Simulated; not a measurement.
**What a change does: single-point calculation on Rh**

System: Rh (Im-3m, 1 atom in the cell).
Method of the first run: DFT with PBE, PAW plane waves, no spin polarisation.

The structure is a generated one, with these elements put on the sites of a known structure type; it need not be a known phase. Text and figures count atoms from 1; the logs count them from 0 in places.

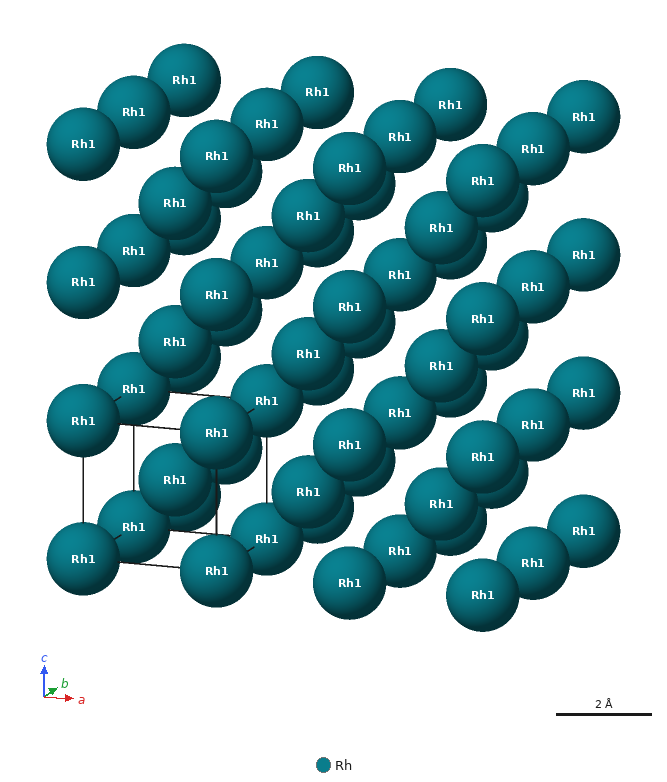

The structure (spheres-only view of the cell 2 times as large as that of the calculation, set on its symmetry axes, repeated 3 × 2 × 3, seen slightly off an axis; atoms are numbered from 1 in the order of the input).

### The input, the first run
```yaml
crystal:
  lattice:
    - [-1.504287, 1.504287, 1.504287]
    - [1.504287, -1.504287, 1.504287]
    - [1.504287, 1.504287, -1.504287]
  atoms:
    - { symbol: Rh, position: [0.0, 0.0, 0.0] }
  symmetry: { tolerance: 0.0003 }
kpoints:
  mp_grid: { grid: [8, 8, 8], shift: [0, 0, 0] }
magnetization:
  spin_polarized: false
scf:
  occupations: { method: fermi_dirac }
hamiltonian:
  pseudopotentials: { kind: paw }
  xc: pbe
basis:
  ecutwfc: 420
output:
  forces: true
  stress: true
  eigenvalues: true
```

Command:
```bash
dft run input.yaml --threads 1 --pin off --max-ram 2560MiB --backend cpu --events-out ev --progress --plain --runs-dir out
```

Hardware: 1 thread of Arm Neoverse V2, 24 GiB of memory available, shared host.

### Output, shortened to warnings, some set-up lines, iterations and results (the first run)
```
Basis set: ecut = 420 eV, 249 PW (Γ), exchange–correlation on 36×36×36 points (8 copies of the dense FFT grid, shifted against one another)
Symmetry: 48 space group operations
k-points: 29 of 512
Initial density: superposition of atomic densities (neutral atoms: chi_scale 0, normalization atom), corrected by the library's trained network
[...]
SCF iter   1: F=—  HF=-6402.525044 eV  |F-HF|=—  |Δ(HF+E_count)|=         —  Δρ=3.12e-3  dr2=2.92e-4  ethr=1.77e-3  ⟨swp⟩=5.0  Hψ=2024  notcnv=0
SCF iter   2: F=—  HF=-6402.525441 eV  |F-HF|=—  |Δ(HF+E_count)|=   3.98e-4  Δρ=1.58e-3  dr2=6.73e-5  ethr=1.72e-6  ⟨swp⟩=2.9  Hψ=873  notcnv=0
SCF iter   3: F=—  HF=-6402.525533 eV  |F-HF|=—  |Δ(HF+E_count)|=   9.15e-5  Δρ=7.33e-4  dr2=1.40e-5  ethr=3.96e-7  ⟨swp⟩=2.1  Hψ=501  notcnv=0
SCF iter   4: F=-6402.525560 eV  HF=-6402.525560 eV  |F-HF|=4.64e-8  |Δ(HF+E_count)|=   2.70e-5  Δρ=3.74e-5  dr2=9.00e-8  ethr=8.26e-8  ⟨swp⟩=2.1  Hψ=530  notcnv=0
SCF iter   5: F=-6402.525560 eV  HF=-6402.525560 eV  |F-HF|=8.29e-9  |Δ(HF+E_count)|=   3.70e-8  Δρ=1.59e-5  dr2=1.57e-8  ethr=5.30e-10  ⟨swp⟩=1.8  Hψ=497  notcnv=0
SCF iter   6: F=-6402.525560 eV  HF=-6402.525560 eV  |F-HF|=4.09e-11  |Δ(HF+E_count)|=   5.57e-9  Δρ=8.62e-7  dr2=6.83e-11  ethr=9.21e-11  ⟨swp⟩=2.0  Hψ=1120  notcnv=0
SCF 1 converged in 6 iterations: F = -6402.525560 eV  dr2 = 6.83e-11
SCF converged after 6 iterations
Free energy (F): -6402.525560 eV
Harris-Foulkes:  -6402.525560 eV  (|F-HF|=4.09e-11)
Internal energy: -6402.456886 eV  (E = F + TS)
E sigma→0 (E₀):  -6402.491223 eV
Entropy (-TS):   -0.068674 eV (-68.674 meV/atom)
Fermi energy:    22.522350 eV
--- Per-component energies (eV) ---
  E_band       = -78.730999
  E_kinetic    = 574.969411
  E_local      = -1554.753488  (includes V_loc(G=0)·N_el)
  E_nonlocal   = 355.889854
  E_hartree    = 548.018841
  E_xc         = -222.169541
  E_vxc        = -278.938345  (∫ρ·V_xc dr)
  E_paw        = -3587.496006  (= ΣΔE_a)
  E_vpaw       = -271.937341  (= ΣTr[D̂ρ^β])
  E_aug_tail   = 0.000872  (compensation charges beyond the density's cutoff)
  E_ewald      = -2516.916828
  E_smearing   = -0.068674  (= −TS)
  E_closure    = 0.000000  (closes the sum)
  Σ components = -6402.525560   (vs F -6402.525560, Δ=0.00e0)
--- Forces (eV/Å), atoms counted from 1 ---
  atom   1  Rh     0.00000000     0.00000000     0.00000000
  max |Σ_I F_I| component: 7.40e-32 eV/Å
--- Stress (GPa, compression-positive) ---
       17.113685       0.000000      -0.000000
        0.000000      17.113685       0.000000
        0.000000      -0.000000      17.113685
  P = ⅓ Tr σ = 17.1137 GPa (171.137 kbar)
```

The input of the second run differs as follows (lines with − go, lines with + come):
```diff
-  occupations: { method: fermi_dirac }
+  occupations: { method: methfessel_paxton, width: 0.3 }
```

What does this change do to the results?

The energy of the second run (smearing taken to zero) is 1.8 meV per atom higher, which measures how much it depends on this numerical setting. The pressure goes from 17.11 to 16.55 GPa. The SCF takes 5 iterations against 6.

### Output, shortened to warnings, some set-up lines, iterations and results (the second run)
```
Basis set: ecut = 420 eV, 249 PW (Γ), exchange–correlation on 36×36×36 points (8 copies of the dense FFT grid, shifted against one another)
Symmetry: 48 space group operations
k-points: 29 of 512
Initial density: superposition of atomic densities (neutral atoms: chi_scale 0, normalization atom), corrected by the library's trained network
[...]
SCF iter   1: F=—  HF=-6402.490463 eV  |F-HF|=—  |Δ(HF+E_count)|=         —  Δρ=3.82e-3  dr2=3.67e-4  ethr=1.77e-3  ⟨swp⟩=4.6  Hψ=1863  notcnv=0
SCF iter   2: F=—  HF=-6402.490890 eV  |F-HF|=—  |Δ(HF+E_count)|=   4.27e-4  S|Δr|=    0.00e0  Δρ=1.85e-3  dr2=8.41e-5  ethr=2.16e-6  ⟨swp⟩=2.4  Hψ=812  notcnv=0
SCF iter   3: F=—  HF=-6402.491002 eV  |F-HF|=—  |Δ(HF+E_count)|=   1.12e-4  S|Δr|=    0.00e0  Δρ=6.50e-4  dr2=2.11e-5  ethr=4.95e-7  ⟨swp⟩=2.1  Hψ=523  notcnv=0
SCF iter   4: F=—  HF=-6402.491011 eV  |F-HF|=—  |Δ(HF+E_count)|=   8.55e-6  S|Δr|=    0.00e0  Δρ=6.17e-5  dr2=1.82e-7  ethr=1.24e-7  ⟨swp⟩=2.1  Hψ=523  notcnv=0
SCF iter   5: F=-6402.491011 eV  HF=-6402.491011 eV  |F-HF|=1.41e-9  |Δ(HF+E_count)|=   2.92e-8  S|Δr|=    0.00e0  Δρ=1.09e-5  dr2=2.50e-9  ethr=5.88e-10  ⟨swp⟩=4.8  Hψ=1548  …
SCF 1 converged in 5 iterations: F = -6402.491011 eV  dr2 = 2.50e-9
SCF converged after 5 iterations
Stability not checked: this state was not tested for a lower state beside it, because cold or Methfessel-Paxton smearing, or corrected tetrahedra, fill the levels in a way that the test cannot read (fill_not_monotonic; see scf.lower_state_search)
Free energy (F): -6402.491011 eV
Harris-Foulkes:  -6402.491011 eV  (|F-HF|=1.41e-9)
Internal energy: -6402.484786 eV  (E = F + TS)
E sigma→0 (E₀):  -6402.489455 eV
Entropy (-TS):   -0.006225 eV (-6.225 meV/atom)
Fermi energy:    22.504675 eV
--- Per-component energies (eV) ---
  E_band       = -78.788132
  E_kinetic    = 574.952554
  E_local      = -1554.709378  (includes V_loc(G=0)·N_el)
  E_nonlocal   = 355.858436
  E_hartree    = 547.990498
  E_xc         = -222.172174
  E_vxc        = -278.941761  (∫ρ·V_xc dr)
  E_paw        = -3587.488767  (= ΣΔE_a)
  E_vpaw       = -271.929417  (= ΣTr[D̂ρ^β])
  E_aug_tail   = 0.000872  (compensation charges beyond the density's cutoff)
  E_ewald      = -2516.916828
  E_smearing   = -0.006225  (= −TS)
  E_closure    = 0.000000  (closes the sum)
  Σ components = -6402.491011   (vs F -6402.491011, Δ=0.00e0)
--- Forces (eV/Å), atoms counted from 1 ---
  atom   1  Rh     0.00000000     0.00000000    -0.00000000
  max |Σ_I F_I| component: 4.11e-32 eV/Å
--- Stress (GPa, compression-positive) ---
       16.546319      -0.000000      -0.000000
        0.000000      16.546319      -0.000000
       -0.000000      -0.000000      16.546319
  P = ⅓ Tr σ = 16.5463 GPa (165.463 kbar)
```

### The two runs side by side

```csv
quantity,the first run,the second run
outcome,converged,converged
free energy per atom (eV),−6402.5256,−6402.4910
"energy per atom, smearing taken to zero (eV)",−6402.4912,−6402.4895
pressure (GPa),17.11,16.55
largest force (eV/Å),0.000,0.000
SCF iterations,6,5
irreducible k-points,29,29
plane waves at Γ,249,249
```

For the first run: The cell is under a pressure of 17.1 GPa at this level, so it is not at its volume of zero pressure. For the second run: These settings are looser than, or depart from, a standard set-up, so the numbers are not reference values for this system.

Run times: of two timed runs behind this, the shorter needed 0.42 s of wall time and the longer 0.45 s, on one thread of Arm Neoverse V2. The machines were shared with other jobs. The program was a development build.
